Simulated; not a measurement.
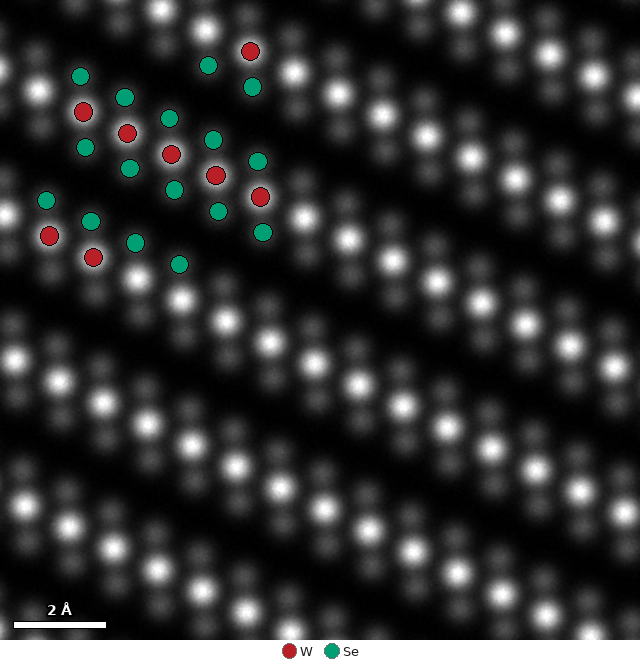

Z-contrast image of WSe2 (R-3m, No. 166) along [101]. Simulated incoherent Z contrast: every atom adds Z^1.6 spread by a probe of 0.51 Å full width; channelling and multiple scattering are left out. The probe carries 15 % of its weight in a tail 2.5 times as wide. Shot noise was added. Atomic positions: the geometry relaxed with DFT PBEsol, scalar-relativistic, plane waves, PAW; the starting structure was generated, so it need not be a known form of this composition.

Coloured dots in one corner mark the columns of the model.

What can be read from this image?

Answer. The columns repeat on an oblique net of 1.07 × 2.82 Å with an angle of 100° (plane group p2). The brightest columns hold 1 W per repeat. The Se columns make no clear peak of their own: they are too faint or too near a brighter column. The shortest distance between visible columns is 1.07 Å in projection (between W columns). Along the beam the structure repeats every 19.74 Å (by the cell; the image doesn't show it).

```json
{"column": "W", "atoms along the beam per repeat": "1 W", "peak brightness": "100 %"}
{"column": "Se", "atoms along the beam per repeat": "1 Se", "peak brightness": "30 %"}
```

Run time: the PBEsol cell relaxation behind this (3 atoms in its input) took 46 s on 4 threads (processor not recorded). The program was a development build.
